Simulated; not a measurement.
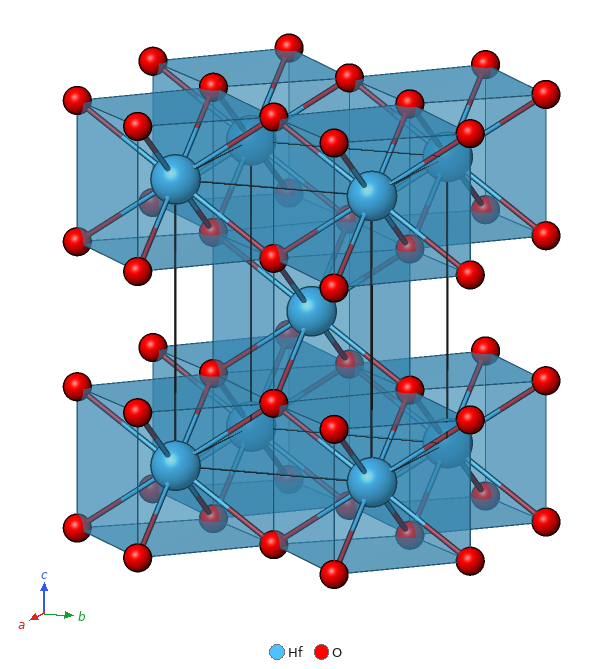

Crystal structure, polyhedral style, seen slightly off an axis. The lines enclose the conventional unit cell; boundary atoms appear with their images. Some atoms of the next cells are drawn as well.

HfO2, space group Immm (No. 71), a = 3.493 Å, b = 3.661 Å, c = 5.058 Å, α = 90.00°, β = 90.00°, γ = 90.00°. The cell started as a structure type filled with these elements by a generator (whether the compound takes this form wasn't checked). The cell was then strained or its atoms displaced on purpose. The program was used for an electronic-structure calculation on it.

This one geometry was computed with an electronic-structure code (DFT, plane waves, PAW) at three levels of theory: r2SCAN, HSE06 and PBE. It was relaxed with r2SCAN and then strained.

### Which level gives the highest pressure at this volume, and what does that say about its equilibrium volume?

Highest: PBE (6.3 GPa), which points to the largest equilibrium volume. Lowest, with the smallest volume: r2SCAN (0.3 GPa) and HSE06 (0.0 GPa). Levels within 0.5 GPa of each other can't be told apart.

### How does the band gap change with the level of theory?

PBE: a gap of 3.80 eV, direct; r2SCAN: a gap of 4.31 eV, direct; HSE06: a gap of 5.41 eV, direct.

### Collect the results in a table.

| level | cutoff (eV) | k-mesh of the run's cell | gap (eV) | pressure (GPa) |
| --- | --- | --- | --- | --- |
| r2SCAN | 500 | 8×8×8 | 4.31 | 0.3 |
| HSE06 | 420 | 6×6×6 | 5.41 | 0.0 |
| PBE | 420 | 8×8×8 | 3.80 | 6.3 |

Gaps are taken on the k-mesh, the band path or extra points of each run.

Wall times with 3 atoms in the input: PBE single point, 6.1 s; r2SCAN single point, 13 s; HSE06 single point, 4.1 min. They ran on 4 threads (processor not recorded). Launch command: `dft run input.yaml --threads 4 --pin off --max-ram 3686MiB --backend cpu --events-out ev --progress --plain --runs-dir out`. The times give a sense of scale, and aren't a controlled comparison. The program was a development build.
